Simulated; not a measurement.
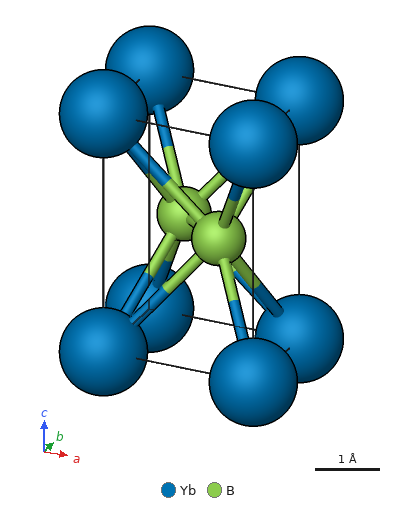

A ball-and-stick picture of a crystal structure, seen slightly off an axis. The lines enclose the conventional unit cell; boundary atoms appear with their images.

YbB₂, AlB₂ type, space group P6/mmm (No. 191), a = 3.229 Å, b = 3.229 Å, c = 3.846 Å, α = 90.00°, β = 90.00°, γ = 120.00°. The cell started as a structure type filled with these elements by a generator (whether the compound takes this form wasn't checked). Earlier steps of the study may have refined or changed the cell and positions. The program was used for an electronic-structure calculation on it.

This one geometry was computed with an electronic-structure code (DFT, plane waves, PAW) at four levels of theory: PBE with spin-orbit coupling, r2SCAN, PBEsol and LDA.

Q: Which level gives the highest pressure at this volume, and what does that say about its equilibrium volume?

A: Highest: r2SCAN (-0.5 GPa), which points to the largest equilibrium volume. Lowest, with the smallest volume: LDA (-9.0 GPa). Levels within 0.5 GPa of each other can't be told apart.

Q: How does the band gap change with the level of theory?

A: All levels give a metal.

Q: Collect the results in a table.

A:
| level | cutoff (eV) | k-mesh of the run's cell | gap (eV) | pressure (GPa) |
| --- | --- | --- | --- | --- |
| PBE with spin-orbit coupling | 420 | 12×12×10 | metal | -1.1 |
| r2SCAN | 500 | 12×12×10 | metal | -0.5 |
| PBEsol | 420 | 12×12×10 | metal | -4.7 |
| LDA | 420 | 12×12×10 | metal | -9.0 |

Gaps are taken on the k-mesh, the band path or extra points of each run.

Wall-clock times with 3 atoms in the input: LDA single point, 3.2 s; PBEsol single point, 3.5 s; r2SCAN single point, 10 s; PBE single point with spin-orbit coupling, 33 s. They ran on 2 threads of Arm Neoverse V1. Launch command: `dft run input.yaml --threads 2 --pin off --max-ram 2662MiB --backend cpu --events-out ev --progress --plain --runs-dir out`. This isn't a like-for-like benchmark. The hosts were shared, so the times are rough. The program was a development build.
